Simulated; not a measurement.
**Ir: a changed input and its effect**

System: Ir (P6₃/mmc, 4 atoms in the cell).
Method of the first run: DFT, r2SCAN, plane waves (500 eV) with PAW, scalar-relativistic, spin-polarised.

Text and figures count atoms from 1; the logs count them from 0 in places.

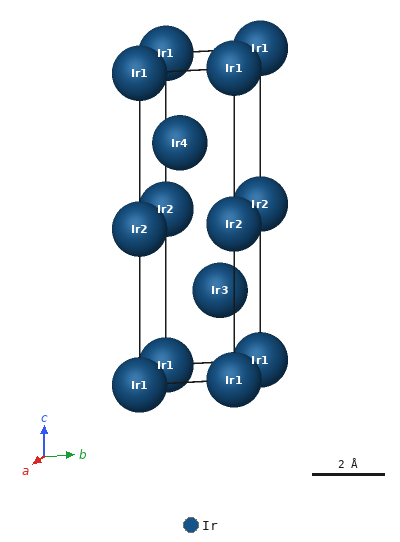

Fig. 1: The structure as given in the input (spheres-only view of the cell of the calculation, seen slightly off an axis; atoms are numbered from 1 in the order of the input).

Input file, the first run:
```yaml
crystal:
  lattice:
    - [2.7187297086, 0.0, 0.0]
    - [-1.3593648543, 2.3544889937, 0.0]
    - [0.0, 0.0, 8.8934706452]
  atoms:
    - { symbol: Ir, position: [0.0, 0.0, 1.0], spin: 1.0 }
    - { symbol: Ir, position: [1.0, 0.0, 0.5], spin: 1.0 }
    - { symbol: Ir, position: [0.3333333333, 0.6666666667, 0.25], spin: 1.0 }
    - { symbol: Ir, position: [0.6666666667, 0.3333333333, 0.75], spin: 1.0 }
hamiltonian:
  xc: r2scan
  pseudopotentials:
    kind: paw
    paw:
      Ir: "pseudopotentials/Ir.paw"
basis:
  ecutwfc: 500
  fft_grid_basis: typed
kpoints:
  mp_grid: { grid: [17, 17, 5], shift: [0, 0, 0] }
magnetization:
  spin_polarized: true
scf:
  occupations: { method: fermi_dirac, width: 0.05 }
output:
  write_density: true
  write_potential: true
  elf: true
  volumetric_format: npy
```

Hardware: 2 threads of an x86-64 CPU, shared host.

Output, shortened to warnings, some set-up lines, iterations and results (the first run):
```
WARN: the starting moments were not kept: the SCF closed with an absolute magnetisation of 1.0e-5 μB, where they sum to 4 μB in size (4 sites). That is at most 0.1 of that sum. Measured as dr2_m measures the in/out step, that magnetisation stands 1.5e-11 eV from none, at or under the dr2_threshold of 1.0e-7 eV: it is no larger than a step whose dr2_m would equal this threshold. The system may …
Basis set: ecut = 500 eV, 1389 PW (Γ), exchange–correlation on 80×80×288 points (64 copies of the dense FFT grid, shifted against one another)
Symmetry: 24 space group operations
k-points: 99 of 1445
Initial density: superposition of atomic densities (chi_scale 0.1, normalization cell)
[...]
SCF iter   1: F=—  HF=-47793.686600 eV  |F-HF|=—  |Δ(HF+E_count)|=         —  Δρ=3.62e-2 (↑3.62e-2 ↓2.45e-2)  dr2=1.09e0  dr2_τ=4.55e-2  dr2_m=1.84e-1  M=2.144 μB ∫|m|=2.208 …
SCF iter   2: F=—  HF=-47793.612071 eV  |F-HF|=—  |Δ(HF+E_count)|=   7.45e-2  Δρ=2.05e-2 (↑2.05e-2 ↓1.41e-2)  dr2=3.37e-1  dr2_τ=9.91e-3  dr2_m=4.41e-2  M=1.908 μB ∫|m|=1.996 …
SCF iter   3: F=—  HF=-47794.223743 eV  |F-HF|=—  |Δ(HF+E_count)|=   6.12e-1  Δρ=9.06e-3 (↑9.06e-3 ↓7.02e-3)  dr2=5.43e-2  dr2_τ=2.23e-3  dr2_m=6.77e-3  M=1.455 μB ∫|m|=1.597 …
SCF iter   4: F=—  HF=-47795.009902 eV  |F-HF|=—  |Δ(HF+E_count)|=         —  Δρ=2.46e-2 (↑2.46e-2 ↓2.29e-2)  dr2=1.21e-2  dr2_τ=5.47e-2  dr2_m=2.87e-1  M=-0.198 μB …
SCF iter   5: F=—  HF=-47794.738437 eV  |F-HF|=—  |Δ(HF+E_count)|=   2.71e-1  Δρ=3.50e-3 (↑3.50e-3 ↓2.00e-3)  dr2=5.90e-3  dr2_τ=1.07e-3  dr2_m=2.73e-3  M=-0.005 μB …
[... 9 lines ...]
SCF iter  15: F=—  HF=-47794.745419 eV  |F-HF|=—  |Δ(HF+E_count)|=   2.43e-8  Δρ=3.77e-6 (↑3.59e-6 ↓3.77e-6)  dr2=6.72e-9  dr2_τ=3.23e-10  dr2_m=3.42e-9  M=0.000 μB …
SCF iter  16: F=—  HF=-47794.745419 eV  |F-HF|=—  |Δ(HF+E_count)|=   1.61e-8  Δρ=1.54e-6 (↑1.31e-6 ↓1.54e-6)  dr2=7.02e-10  dr2_τ=3.97e-11  dr2_m=6.81e-10  M=0.000 μB …
SCF iter  17: F=—  HF=-47794.745419 eV  |F-HF|=—  |Δ(HF+E_count)|=   1.95e-9  Δρ=4.22e-7 (↑4.22e-7 ↓3.66e-7)  dr2=1.13e-10  dr2_τ=8.05e-12  dr2_m=3.34e-11  M=0.000 μB …
SCF iter  18: F=-47794.745419 eV  HF=-47794.745419 eV  |F-HF|=2.76e-10  |Δ(HF+E_count)|=  1.16e-10  Δρ=6.03e-7 (↑6.03e-7 ↓2.41e-7)  dr2=4.99e-10  dr2_τ=1.17e-11  …
SCF 1 converged in 18 iterations: F = -47794.745419 eV  dr2 = 4.99e-10
WARN: the starting moments were not kept: the SCF closed with an absolute magnetisation of 1.0e-5 μB, where they sum to 4 μB in size (4 sites). That is at most 0.1 of that sum. Measured as dr2_m measures the in/out step, that magnetisation stands 1.5e-11 eV from none, at or under the dr2_threshold …
this state was not tested for a lower state beside it, because the mixer in use, unlike msr1, does not test its closes by its own steps (another_mixer; see scf.mixing.algorithm and scf.lower_state_search)
SCF converged after 18 iterations
Magnetization: 0.0000 μB (34.0000 up, 34.0000 down)
Absolute magnetization: 0.0000 μB (∫|ρ↑−ρ↓|, with the PAW one-centre terms)
Spin contamination: 0.0000 ħ² per cell (⟨S²⟩ above its minimum at these occupations)
Per-site moments (μB) at R_I (Å): [(-1.814668761897628e-6, 1.1214760048043912), (-1.8146687618308093e-6, 1.1214760048043912), (2.2953685384513407e-6, 1.1214760048043912), (2.2953685385255103e-6, 1.1214760048043912)]
Free energy (F): -47794.745419 eV
Harris-Foulkes:  -47794.745419 eV  (|F-HF|=2.76e-10)
Internal energy: -47794.715904 eV  (E = F + TS)
E sigma→0 (E₀):  -47794.730661 eV
Entropy (-TS):   -0.029515 eV (-7.379 meV/atom)
Fermi energy:    25.406952 eV
--- Per-component energies (eV) ---
  E_band       = -413.690348
[...]
```

For the second run the input was changed thus:
```diff
-    - [2.7187297086, 0.0, 0.0]
-    - [-1.3593648543, 2.3544889937, 0.0]
-    - [0.0, 0.0, 8.8934706452]
+    - [2.7893774443, 0.0, 0.0]
+    - [-1.3946887222, 2.4156717275, 0.0]
+    - [0.0, 0.0, 9.1245725315]
+  stress: true
```

Predict how the results change.

With the same functional and potentials, the second run lies 92.1 meV per atom higher. The volume per atom goes from 14.23 to 15.37 Å³. The number of SCF iterations is the same. The plane waves at Γ go from 1389 to 1557.

Output, shortened to warnings, some set-up lines, iterations and results (the second run):
```
WARN: the starting moments were not kept: the SCF closed with an absolute magnetisation of 1.8e-5 μB, where they sum to 4 μB in size (4 sites). That is at most 0.1 of that sum. Measured as dr2_m measures the in/out step, that magnetisation stands 4.2e-11 eV from none, at or under the dr2_threshold of 1.0e-7 eV: it is no larger than a step whose dr2_m would equal this threshold. The system may …
Basis set: ecut = 500 eV, 1557 PW (Γ), exchange–correlation on 96×96×288 points (64 copies of the dense FFT grid, shifted against one another)
Symmetry: 24 space group operations
k-points: 99 of 1445
Initial density: superposition of atomic densities (chi_scale 0.1, normalization cell)
[...]
SCF iter   1: F=—  HF=-47793.552887 eV  |F-HF|=—  |Δ(HF+E_count)|=         —  Δρ=3.15e-2 (↑3.15e-2 ↓2.19e-2)  dr2=1.04e0  dr2_τ=3.34e-2  dr2_m=1.32e-1  M=2.355 μB ∫|m|=2.420 …
SCF iter   2: F=—  HF=-47793.489838 eV  |F-HF|=—  |Δ(HF+E_count)|=   6.30e-2  Δρ=1.76e-2 (↑1.76e-2 ↓1.27e-2)  dr2=3.23e-1  dr2_τ=8.64e-3  dr2_m=2.49e-2  M=2.103 μB ∫|m|=2.211 …
SCF iter   3: F=—  HF=-47793.938009 eV  |F-HF|=—  |Δ(HF+E_count)|=   4.48e-1  Δρ=8.32e-3 (↑8.32e-3 ↓6.66e-3)  dr2=5.52e-2  dr2_τ=1.59e-3  dr2_m=4.73e-3  M=1.689 μB ∫|m|=1.855 …
SCF iter   4: F=—  HF=-47794.696573 eV  |F-HF|=—  |Δ(HF+E_count)|=         —  Δρ=2.64e-2 (↑2.64e-2 ↓2.50e-2)  dr2=1.27e-2  dr2_τ=6.91e-2  dr2_m=3.63e-1  M=-0.175 μB …
SCF iter   5: F=—  HF=-47794.367148 eV  |F-HF|=—  |Δ(HF+E_count)|=   3.29e-1  Δρ=2.21e-3 (↑2.21e-3 ↓2.11e-3)  dr2=5.65e-4  dr2_τ=9.21e-4  dr2_m=2.36e-3  M=0.036 μB ∫|m|=0.090 …
[... 9 lines ...]
SCF iter  15: F=—  HF=-47794.377184 eV  |F-HF|=—  |Δ(HF+E_count)|=   1.78e-7  Δρ=3.36e-6 (↑2.47e-6 ↓3.36e-6)  dr2=5.13e-9  dr2_τ=4.74e-10  dr2_m=2.56e-9  M=0.000 μB …
SCF iter  16: F=—  HF=-47794.377184 eV  |F-HF|=—  |Δ(HF+E_count)|=   5.93e-8  Δρ=1.70e-6 (↑1.02e-6 ↓1.70e-6)  dr2=1.70e-9  dr2_τ=9.75e-11  dr2_m=4.53e-10  M=0.000 μB …
SCF iter  17: F=—  HF=-47794.377184 eV  |F-HF|=—  |Δ(HF+E_count)|=   1.60e-8  Δρ=1.35e-6 (↑9.68e-7 ↓1.35e-6)  dr2=1.49e-9  dr2_τ=6.87e-11  dr2_m=2.28e-10  M=0.000 μB …
SCF iter  18: F=-47794.377184 eV  HF=-47794.377184 eV  |F-HF|=1.38e-10  |Δ(HF+E_count)|=  5.53e-10  Δρ=6.72e-7 (↑6.02e-7 ↓6.72e-7)  dr2=5.43e-10  dr2_τ=2.32e-11  …
SCF 1 converged in 18 iterations: F = -47794.377184 eV  dr2 = 5.43e-10
WARN: the starting moments were not kept: the SCF closed with an absolute magnetisation of 1.8e-5 μB, where they sum to 4 μB in size (4 sites). That is at most 0.1 of that sum. Measured as dr2_m measures the in/out step, that magnetisation stands 4.2e-11 eV from none, at or under the dr2_threshold …
this state was not tested for a lower state beside it, because the mixer in use, unlike msr1, does not test its closes by its own steps (another_mixer; see scf.mixing.algorithm and scf.lower_state_search)
SCF converged after 18 iterations
Magnetization: -0.0000 μB (34.0000 up, 34.0000 down)
Absolute magnetization: 0.0000 μB (∫|ρ↑−ρ↓|, with the PAW one-centre terms)
Spin contamination: 0.0000 ħ² per cell (⟨S²⟩ above its minimum at these occupations)
Per-site moments (μB) at R_I (Å): [(9.198058604961813e-7, 1.150618195772056), (9.198058606112721e-7, 1.150618195772056), (-6.2542771739888005e-6, 1.150618195772056), (-6.254277173969667e-6, 1.150618195772056)]
Free energy (F): -47794.377184 eV
Harris-Foulkes:  -47794.377184 eV  (|F-HF|=1.38e-10)
Internal energy: -47794.341940 eV  (E = F + TS)
E sigma→0 (E₀):  -47794.359562 eV
Entropy (-TS):   -0.035244 eV (-8.811 meV/atom)
Fermi energy:    23.012797 eV
--- Per-component energies (eV) ---
  E_band       = -552.682338
[...]
```

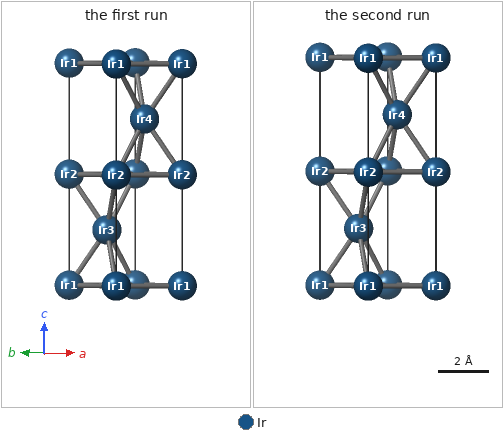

Fig. 2: The two input geometries at one scale (ball-and-stick view of the cell of the calculation, seen at an oblique angle). The atoms keep their places relative to the cell (all moves are under 0.005 Å). The volume changes by +8.0 %, with a = b 2.719 → 2.789 Å (+2.6 %), c 8.893 → 9.125 Å (+2.6 %). Among the contacts that change: Ir1–Ir1 2.719 → 2.789 Å.

The two runs side by side:

| quantity | the first run | the second run |
| --- | --- | --- |
| outcome | converged | converged |
| free energy per atom (eV) | −11948.6864 | −11948.5943 |
| energy per atom, smearing taken to zero (eV) | −11948.6827 | −11948.5899 |
| net moment of the cell (μB) | 0.00 | 0.00 |
| absolute moment of the cell (μB) | 0.00 | 0.00 |
| volume per atom (Å³) | 14.23 | 15.37 |
| SCF iterations | 18 | 18 |
| irreducible k-points | 99 | 99 |
| plane waves at Γ | 1389 | 1557 |
| pressure (GPa) | – | −23.84 |
| wall time (shared host) | 25 s | 30 s |

For both runs: Warnings: starting moments were lost or changed; no lower state was ruled out. Spin–orbit coupling is left out, which matters for Ir. For the second run: The cell is under a tension of 24 GPa at this level, so it is not at its volume of zero pressure.
